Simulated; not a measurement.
# SnPbO3: band-structure calculation

- system: SnPbO3 (Pm-3m, 5 atoms in the cell)
- method: DFT, PBE, plane waves, PAW, no spin polarisation

The structure was built on a prototype by a generator; it need not be a known phase. The geometry comes from this level: r2SCAN (a point of a series of strains). It belongs to a series of runs on one base structure; here: hydrostatic strain -1.5%.

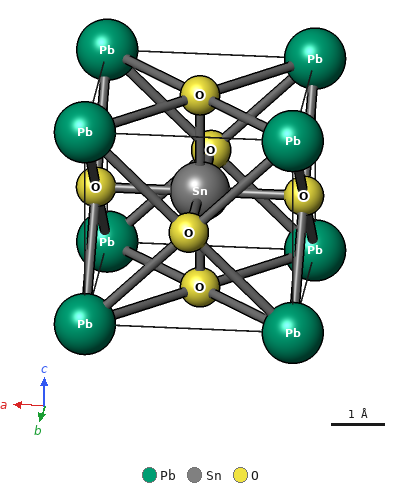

The input geometry (ball-and-stick view of the cell of the calculation, seen at an oblique angle). An atom can appear more than once, as a periodic image.

Input file
```yaml
crystal:
  lattice:
    - [4.0144267929, 0.0, 0.0]
    - [0.0, 4.0144267929, 0.0]
    - [0.0, 0.0, 4.0144267929]
  atoms:
    - { symbol: Pb, position: [0.0, 0.0, 0.0] }
    - { symbol: Sn, position: [0.5, 0.5, 0.5] }
    - { symbol: O, position: [0.5, 0.5, 0.0] }
    - { symbol: O, position: [0.5, 0.0, 0.5] }
    - { symbol: O, position: [0.0, 0.5, 0.5] }
kpoints:
  mp_grid: { grid: [6, 6, 6] }
  band_path:
    path:
      - [0.0, 0.0, 0.0]
      - [0.0, 0.5, 0.0]
      - [0.5, 0.5, 0.0]
      - [0.5, 0.5, 0.5]
      - [0.0, 0.5, 0.5]
    npoints: 1
hamiltonian:
  xc: pbe
scf:
  occupations: { method: fermi_dirac, width: 0.02 }
  n_extra_bands: 5
output:
  forces: true
  stress: true
  eigenvalues: true
  write_density: true
  write_potential: true
  elf: true
  volumetric_format: npy
```

Machine: 4 threads of Arm Neoverse V1, 24 GiB of memory available, shared host.

Launch command:
```bash
dft run input.yaml --threads 4 --pin off --max-ram 4608MiB --backend cpu --events-out ev --progress --plain --runs-dir out
```

Output
```
scf.n_extra_bands = 5 over 23 filled bands (N_el = 46.0): the run solves 28 bands
Engine: dft, aarch64-unknown-linux-gnu
Pseudopotentials: kind: paw
Pseudopotential: Pb, paw, valence charge 14, recommended cutoff 420 eV (normal), Pb.paw
Pseudopotential: Sn, paw, valence charge 14, recommended cutoff 420 eV (normal), Sn.paw
Pseudopotential: O, paw, valence charge 6, recommended cutoff 420 eV (normal), O.paw
Functional definition: PBE
  parameter kappa = 0.804
  parameter beta = 0.06672455060314922
  exchange = pbe_x(kappa = kappa, mu = beta*pi^2/3)
  correlation = pbe_c(beta = beta)
Crystal: 5 atoms, lattice volume = 64.695 Å³
Basis set: ecut = 420 eV, 1309 PW (Γ), exchange–correlation on 54×54×54 points (8 copies of the dense FFT grid, shifted against one another)
Bands: 28, of which v1, the nominal top of the filled ones, is band 23 counted from 1 (22 counted from 0)
Symmetry: 48 space group operations
Space group: Pm-3m (ITA 221), of the structure as read, at distance tolerance 4.0e-5 Å
k-points: 20 of 216
Non-local potential: Pb, projectors of the file, l = 0: 2, l = 1: 2, l = 2: 2, l = 3: 2
Non-local potential: Sn, projectors of the file, l = 0: 2, l = 1: 2, l = 2: 2, l = 3: 2
Non-local potential: O, projectors of the file, l = 0: 2, l = 1: 2, l = 2: 1
PAW form: soft (Blöchl's): semilocal exchange-correlation on the pseudo side does not see the compensation charge
PAW one-centre angular grid: Pb, 590 points (default); XC on 64 Gauss nodes
PAW one-centre angular grid: Sn, 590 points (default); XC on 64 Gauss nodes
PAW one-centre angular grid: O, 110 points (default); XC on 64 Gauss nodes
Initial density: superposition of atomic densities (neutral atoms: chi_scale 0, normalization atom), corrected by the library's trained network
Initial wavefunctions: pseudopotential atomic-orbital guess
Functional: x = pbe(κ = 0.804, μ = 0.2195149727645171), c = pbe(β = 0.06672455060314922)
SCF iter   1: F=—  HF=-19631.884367 eV  |F-HF|=—  |Δ(HF+E_count)|=         —  Δρ=1.56e-3  dr2=5.76e-4  ethr=1.77e-3  ⟨swp⟩=7.8  Hψ=2765  notcnv=0
preconditioner: auto → Resta (q_TF=auto, 2.578 Å⁻¹)  ε∞=4.1  [insulator: Δε(μ)=2.082 eV  Ē_g=17.708 eV  σ=0.020 eV  W_gap=1.00  n_scr=18 (ndim 8)  ℏωp=31.3 eV  f_vac=0.000  D(μ)=0.00/eV (n_scr^D=0)  ε∞_Penn≈4.1]
SCF iter   2: F=—  HF=-19631.884806 eV  |F-HF|=—  |Δ(HF+E_count)|=   4.39e-4  Δρ=8.47e-4  dr2=1.69e-4  ethr=1.25e-6  ⟨swp⟩=2.5  Hψ=1242  notcnv=0  defer=14
SCF iter   3: F=—  HF=-19631.884965 eV  |F-HF|=—  |Δ(HF+E_count)|=   1.59e-4  Δρ=1.36e-4  dr2=9.73e-6  ethr=3.68e-7  ⟨swp⟩=2.0  Hψ=899  notcnv=0  defer=14
SCF iter   4: F=—  HF=-19631.884535 eV  |F-HF|=—  |Δ(HF+E_count)|=   4.31e-4  Δρ=5.96e-5  dr2=1.63e-6  ethr=2.12e-8  ⟨swp⟩=2.0  Hψ=987  notcnv=0  defer=14
SCF iter   5: F=—  HF=-19631.884535 eV  |F-HF|=—  |Δ(HF+E_count)|=   6.38e-7  Δρ=1.50e-5  dr2=1.85e-7  ethr=3.54e-9  ⟨swp⟩=2.2  Hψ=712  notcnv=0  defer=14
SCF iter   6: F=-19631.884535 eV  HF=-19631.884535 eV  |F-HF|=2.32e-9  |Δ(HF+E_count)|=   9.54e-8  Δρ=3.29e-6  dr2=4.13e-9  ethr=2.17e-10  ⟨swp⟩=12.8  Hψ=4165  notcnv=0
SCF 1 converged in 6 iterations: F = -19631.884535 eV  dr2 = 4.13e-9
  greatest PAW one-centre occupation: 0.996 electrons in one spin orbital (limit 2), on the Sn atom at site 1 (counted from 0), in its partial waves of l = 2
```

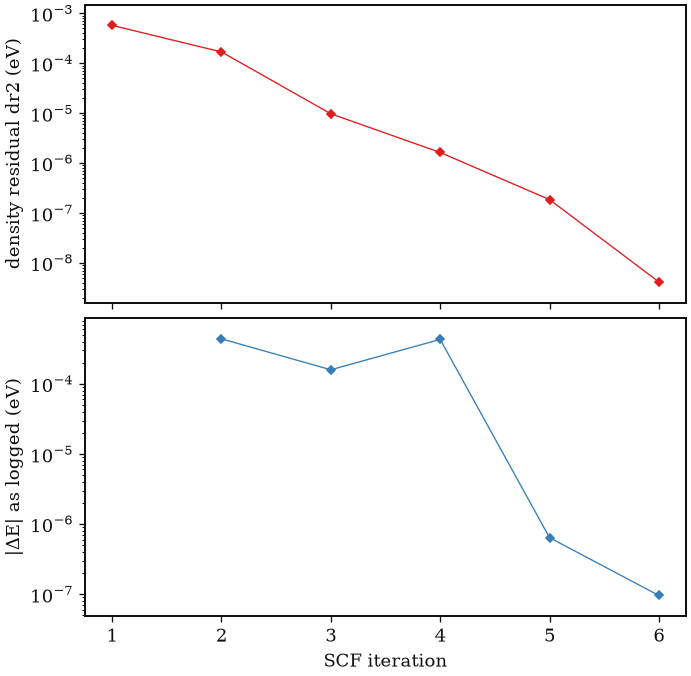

Convergence of the self-consistent field: density residual dr2 and size of the energy change against the SCF iteration. The residual falls at every step.

```
NSCF: frozen V_eff on 5 k-points
SCF converged after 6 iterations
Free energy (F): -19631.884535 eV
Harris-Foulkes:  -19631.884535 eV  (|F-HF|=2.32e-9)
Internal energy: -19631.884535 eV  (E = F + TS)
E sigma→0 (E₀):  -19631.884535 eV
Fermi energy:    11.891455 eV
--- Per-component energies (eV) ---
  E_band       = -9.120060
  E_kinetic    = 1007.756321
  E_local      = -2456.453058  (includes V_loc(G=0)·N_el)
  E_nonlocal   = 466.406866
  E_hartree    = 1148.034979
  E_xc         = -824.583657
  E_vxc        = -511.797105  (∫ρ·V_xc dr)
  E_paw        = -15025.995066  (= ΣΔE_a)
  E_vpaw       = -811.109565  (= ΣTr[D̂ρ^β])
  E_aug_tail   = 0.007150  (compensation charges beyond the density's cutoff)
  E_ewald      = -3947.058069
  E_smearing   = -0.000000  (= −TS)
  E_closure    = 0.000000  (closes the sum)
  Σ components = -19631.884535   (vs F -19631.884535, Δ=0.00e0)
--- Forces (eV/Å), atoms counted from 1 ---
  atom   1  Pb    -0.00000000    -0.00000000    -0.00000000
  atom   2  Sn     0.00000000     0.00000000     0.00000000
  atom   3  O     -0.00000000     0.00000000     0.00000000
  atom   4  O     -0.00000000    -0.00000000     0.00000000
  atom   5  O      0.00000000    -0.00000000     0.00000000
  max |Σ_I F_I| component: 1.41e-28 eV/Å
--- Stress (GPa, compression-positive) ---
       14.235378      -0.000000       0.000000
       -0.000000      14.235378       0.000000
        0.000000       0.000000      14.235378
  P = ⅓ Tr σ = 14.2354 GPa (142.354 kbar)
--- Band table (eV; the first three rows and the last of 20) ---
  k-point 0: bands = ["-9.8743", "-9.8743", "-8.7503", "-8.7503", "-8.7503", "-7.7234", "-4.6681", "-4.6681", "-4.4485", "-4.4485", "-4.4485", "-3.5987", "-3.5987", "5.0760", "5.3915", "5.3915", "5.3915", "9.4242", "9.4242", "9.4242", "9.6656", "9.6656", "9.6656", "12.9111", "18.2498", "18.2498", "18.2498", "20.7917"]
  k-point 1: bands = ["-9.8718", "-9.7817", "-8.7564", "-8.7564", "-8.7498", "-7.5899", "-4.7443", "-4.6372", "-4.4597", "-4.4597", "-4.4487", "-3.9343", "-3.6371", "4.4915", "5.5298", "5.5298", "6.0359", "9.3602", "9.3602", "9.4582", "9.6044", "9.6681", "9.6681", "13.7452", "16.9181", "17.9124", "17.9124", "21.1865"]
  k-point 2: bands = ["-9.8669", "-9.5935", "-8.7685", "-8.7685", "-8.7487", "-7.1497", "-5.3329", "-4.5671", "-4.4817", "-4.4817", "-4.4491", "-4.3112", "-3.7226", "4.0705", "5.8404", "5.8404", "6.3481", "9.1094", "9.1094", "9.4882", "9.7605", "9.7605", "10.0884", "14.6379", "15.9505", "17.3304", "17.3304", "22.1183"]
  k-point 19: bands = ["-9.0988", "-9.0988", "-8.8020", "-8.8020", "-8.8020", "-6.1877", "-6.1877", "-6.1877", "-4.4078", "-4.4078", "-4.2258", "-4.2258", "-4.2258", "1.6408", "5.3729", "6.8032", "6.8032", "6.8032", "10.2336", "10.2336", "10.7907", "10.7907", "10.7907", "17.4900", "17.4900", "17.4900", "18.5653", "18.5653"]
```

File bands.tsv
```
# k_distance	band_0	band_1	band_2	band_3	band_4	band_5	band_6	band_7	band_8	band_9	band_10	band_11	band_12	band_13	band_14	band_15	band_16	band_17	band_18	band_19	band_20	band_21	band_22	band_23	band_24	band_25	band_26	band_27
# fermi_ev = 11.891455
# lock_threshold_ev = 1e-6
# [0, 0, 0] at k_distance = 0.000000
# [0, 0.5, 0] at k_distance = 0.782576
# [0.5, 0.5, 0] at k_distance = 1.565151
# [0.5, 0.5, 0.5] at k_distance = 2.347727
# [0, 0.5, 0.5] at k_distance = 3.130303
# levels_relative_to = fermi_ev
# free_energy_ev = -19631.884535
# largest_residual_norms_ev = 8.294e-4 9.161e-4 7.992e-4 8.290e-4 9.742e-4 3.922e-4 5.485e-4 2.821e-4 8.638e-4 1.006e-3 9.217e-4 9.682e-4 8.205e-4 9.006e-4 1.311e-3 1.821e-3 2.760e-3 1.754e-3 1.408e-3 1.844e-3 1.275e-3 2.140e-3 1.708e-3 1.364e-3 1.928e-3 2.780e-3 8.159e-4 2.513e-3
0.000000	-21.765770	-21.765770	-20.641777	-20.641777	-20.641777	-19.614851	-16.559527	-16.559527	-16.339995	-16.339995	-16.339995	-15.490107	-15.490107	-6.815449	-6.499948	-6.499948	-6.499948	-2.467284	-2.467284	-2.467284	-2.225813	-2.225813	-2.225813	1.019602	6.358329	6.358329	6.358329	8.900287
0.782576	-21.755911	-21.390807	-20.665928	-20.665928	-20.639589	-18.361412	-18.102272	-16.417570	-16.384089	-16.384089	-16.340813	-16.253010	-15.662750	-7.959307	-5.871050	-5.871050	-5.531100	-2.945309	-2.945309	-2.459882	-2.071144	-2.071144	-1.159057	1.891708	5.100756	5.181148	5.181148	10.264675
1.565151	-21.607552	-20.990893	-20.697728	-20.667563	-20.667563	-17.939640	-17.939640	-17.482676	-16.379742	-16.369803	-16.369803	-16.303704	-16.000449	-8.057066	-7.842383	-5.524469	-3.871042	-3.871042	-2.423458	-2.423458	-1.674181	-1.581153	-1.062888	3.912162	4.033555	4.033555	7.193064	9.066730
2.347727	-20.990255	-20.990255	-20.693452	-20.693452	-20.693452	-18.079182	-18.079182	-18.079182	-16.299237	-16.299237	-16.117238	-16.117238	-16.117238	-10.250606	-6.518583	-5.088300	-5.088300	-5.088300	-1.657879	-1.657879	-1.100740	-1.100740	-1.100740	5.598528	5.598528	5.598528	6.673828	6.673828
3.130303	-21.607552	-20.990893	-20.697728	-20.667563	-20.667563	-17.939640	-17.939640	-17.482676	-16.379742	-16.369803	-16.369803	-16.303704	-16.000449	-8.057066	-7.842383	-5.524469	-3.871042	-3.871042	-2.423458	-2.423458	-1.674181	-1.581153	-1.062888	3.912162	4.033555	4.033555	7.193064	9.066730
```

File rho_z.tsv
```
# z_ang	rho[e/angstrom^3]
# format = dft-planar-average/11
# lattice	4.014426793	0.000000000	0.000000000
# lattice	0.000000000	4.014426793	0.000000000
# lattice	0.000000000	0.000000000	4.014426793
# sites	5
# site	82	0.000000000	0.000000000	0.000000000
# site	50	2.007213396	2.007213396	2.007213396
# site	8	2.007213396	2.007213396	0.000000000
# site	8	2.007213396	0.000000000	2.007213396
# site	8	0.000000000	2.007213396	2.007213396
0.000000	1.134611e0
0.148682	1.058091e0
0.297365	8.661189e-1
0.446047	6.374860e-1
0.594730	4.403823e-1
0.743412	3.052175e-1
0.892095	2.331458e-1
1.040777	2.183773e-1
1.189460	2.642399e-1
1.338142	3.910527e-1
1.486825	6.318437e-1
1.635507	9.907181e-1
1.784190	1.373734e0
1.932872	1.621176e0
2.081555	1.621176e0
2.230237	1.373734e0
2.378920	9.907181e-1
2.527602	6.318437e-1
2.676285	3.910527e-1
2.824967	2.642399e-1
2.973649	2.183773e-1
3.122332	2.331458e-1
3.271014	3.052175e-1
3.419697	4.403823e-1
3.568379	6.374860e-1
3.717062	8.661189e-1
3.865744	1.058091e0
```

File v_z.tsv
```
# z_ang	v_es[eV]	v_tot[eV]
# format = dft-planar-average/11
# xc	pbe
# density_cutoff_ev	1680
# datasets	Pb=:simpson_from_first_knot:soft	Sn=:simpson_from_first_knot:soft	O=:simpson_from_first_knot:soft
# lattice	4.014426793	0.000000000	0.000000000
# lattice	0.000000000	4.014426793	0.000000000
# lattice	0.000000000	0.000000000	4.014426793
# sites	5
# site	82	0.000000000	0.000000000	0.000000000
# site	50	2.007213396	2.007213396	2.007213396
# site	8	2.007213396	2.007213396	0.000000000
# site	8	2.007213396	0.000000000	2.007213396
# site	8	0.000000000	2.007213396	2.007213396
0.000000	2.210021e0	-1.062334e1
0.148682	2.533945e0	-1.011113e1
0.297365	3.530316e0	-8.608040e0
0.446047	5.082926e0	-6.252924e0
0.594730	7.180317e0	-3.236651e0
0.743412	9.208349e0	-3.916779e-1
0.892095	1.063314e1	1.435307e0
1.040777	1.109654e1	1.962483e0
1.189460	1.062865e1	1.095201e0
1.338142	9.610544e0	-1.002457e0
1.486825	7.924622e0	-4.070867e0
1.635507	6.531396e0	-6.824524e0
1.784190	5.655209e0	-8.758531e0
1.932872	5.199724e0	-9.798431e0
2.081555	5.199724e0	-9.798431e0
2.230237	5.655209e0	-8.758531e0
2.378920	6.531396e0	-6.824524e0
2.527602	7.924622e0	-4.070867e0
2.676285	9.610544e0	-1.002457e0
2.824967	1.062865e1	1.095201e0
2.973649	1.109654e1	1.962483e0
3.122332	1.063314e1	1.435307e0
3.271014	9.208349e0	-3.916779e-1
3.419697	7.180317e0	-3.236651e0
3.568379	5.082926e0	-6.252924e0
3.717062	3.530316e0	-8.608040e0
3.865744	2.533945e0	-1.011113e1
```

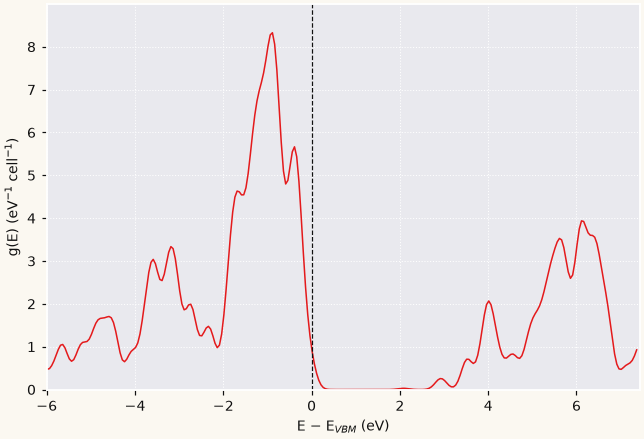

Density of states (the curve is built from the levels of the k mesh with Gaussians 0.3 eV wide, which also blur the band edges), with energies from the valence-band top. There is a gap of 2.08 eV on the k-point mesh. Small ripples come from the finite k-point mesh.

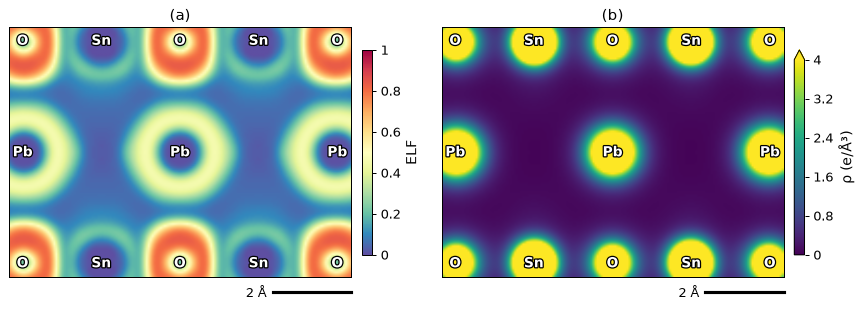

(a) electron localisation function; (b) valence charge density (pseudo) on the (101) plane of the conventional cell. The section cuts through Pb, Sn and O sites. Sn–O (2.01 Å): the density is about 0.73 e/Å³ at the midpoint; the ELF is about 0.25 at the midpoint. Away from the nuclei the density in this plane falls to 0.04 e/Å³ at its lowest. Core electrons are frozen (PAW), so the fields are smoothed inside the atomic spheres.

Key numbers

```tsv
quantity	value
outcome	converged
space group (tolerance 0.01 Å)	Pm-3m (221)
electrons treated	46
free energy	−19631.8845 eV
Fermi energy	11.891 eV
gap on the k-point mesh	2.08 eV
pressure	14.24 GPa
largest force (length of the vector)	under 0.001 eV/Å
wall time	1.1 s (CPU time 3.8 s)
peak memory	0.38 GiB
```

Remarks

Spin–orbit coupling is left out, which matters for Pb. The cell is under a pressure of 14.2 GPa at this level, so it is not at its equilibrium volume.
